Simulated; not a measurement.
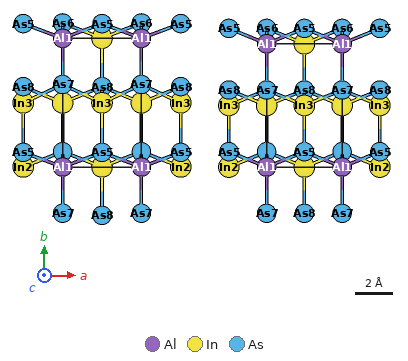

Two geometries of solid AlIn₃As₄ (a generated structure, set up in Amm2), drawn at one scale. One is the start of a relaxation, the other its converged end. A ball-and-stick model of the cell of the calculation, seen along the c axis.

The calculation used an electronic-structure code, DFT, PBE, plane waves, PAW. Set-up: plane-wave cutoff 420 eV; k-point mesh 6 × 4 × 4; occupations fermi dirac; smearing width 0.02 eV; no spin polarisation; cell and atoms relaxed; force threshold 0.005 eV/Å.

### Which of the two is the end point?

The left one is the relaxed one. After 4 accepted moves (5 points after the start) the energy has fallen by 120 meV per atom. Largest force component: 1.6 eV/Å at the start, 0.0031 eV/Å at the end. Pressure: 9.74 GPa at the start and 0.01 GPa at the end. At 1 point the geometry stayed and the basis and grid were re-selected for the new cell (energy shift of 0.8 meV per atom at most each time). An As atom moves most relative to the cell: 0.13 Å along [0 −1 −1]. By element the largest moves are As 0.13 Å, In 0.01 Å. Al stays in place. Cell: a 4.111 → 4.290 Å (+4.3 %), b = c 7.121 → 7.435 Å (+4.4 %). Volume +13.8 %. Among the contacts that change: As–In 2.518 → 2.697 Å, As–In 2.518 → 2.669 Å, As–In 2.518 → 2.637 Å, Al–As 2.518 → 2.555 Å. Bond angles that change, for instance: As–In–As 109.5° → 114.6°, Al–As–Al 109.5° → 114.2°, As–Al–As 109.5° → 114.2°. The space group stays Amm2 (No. 38).

Timing: the PBE relaxation behind this (8 atoms in its input) took 40 s on 4 threads of Arm Neoverse V2, with a peak memory of 0.75 GiB. Command: `dft run input.yaml --threads 4 --pin off --max-ram 6451MiB --backend cpu --events-out ev --progress --plain --runs-dir out`. The host was shared with other jobs. The program was a development build.
